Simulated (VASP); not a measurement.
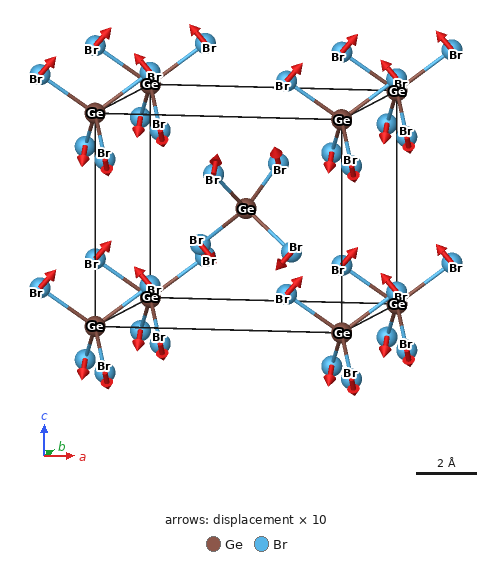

This is a relaxation of a crystal of GeBr₄ (a generated structure, set up in P-42_1c). The starting structure is drawn; red arrows show the displacements (the part carried along by the change of the cell is left out), 10 times their true length.

The picture is a ball-and-stick view of the cell of the calculation, seen slightly off an axis.

The run lets cell and atoms move.

The calculation used Kohn-Sham DFT of a periodic cell, PBE, VASP PAW PBE potentials, recommended (VASP 6.6.1).

Input file:
```
ALGO = Normal
EDIFF = 1E-6
EDIFFG = -0.01
ENCUT = 520
GGA = PE
IBRION = 2
ISIF = 3
ISMEAR = 0
KPAR = 4
LASPH = T
LCHARG = F
LREAL = F
LWAVE = F
NELM = 120
NSW = 90
PREC = Accurate
SIGMA = 0.03
```

Command:
```bash
cat potpaw_PBE.64/Ge_d/POTCAR potpaw_PBE.64/Br/POTCAR > POTCAR
mpirun -np 4 vasp_std > vasp.out
```

Atoms of which element are displaced furthest, and by how much?

Answer. Bromine: up to 0.085 Å, against 0.000 Å for germanium.

What happened in the run?

Answer. The largest moves relative to the cell, 0.085 Å, are those of Br atoms. Ge stays in place. The drawn cell changes as follows: a = b 8.452 → 8.743 Å (+3.4 %), c 7.181 → 6.811 Å (−5.2 %); the volume changes by +1.5 %. Near-neighbour distances that change, for instance: Br–Ge 2.299 → 2.307 Å. The space group stays P-42_1c (No. 114). After 43 geometry steps the energy has fallen by 1.6 meV per atom. The largest force component goes from 0.08 to 0.0024 eV/Å. The pressure goes from 0.21 to 0.00 GPa.

Limits of the set-up: without a dispersion correction the spacing of layers or molecules that only dispersion holds together is unreliable.

The PBE cell relaxation behind this (10 atoms in its input) took 32 min on 4 MPI ranks of Intel Xeon 6975P-C (Granite Rapids). The host was shared with other jobs.
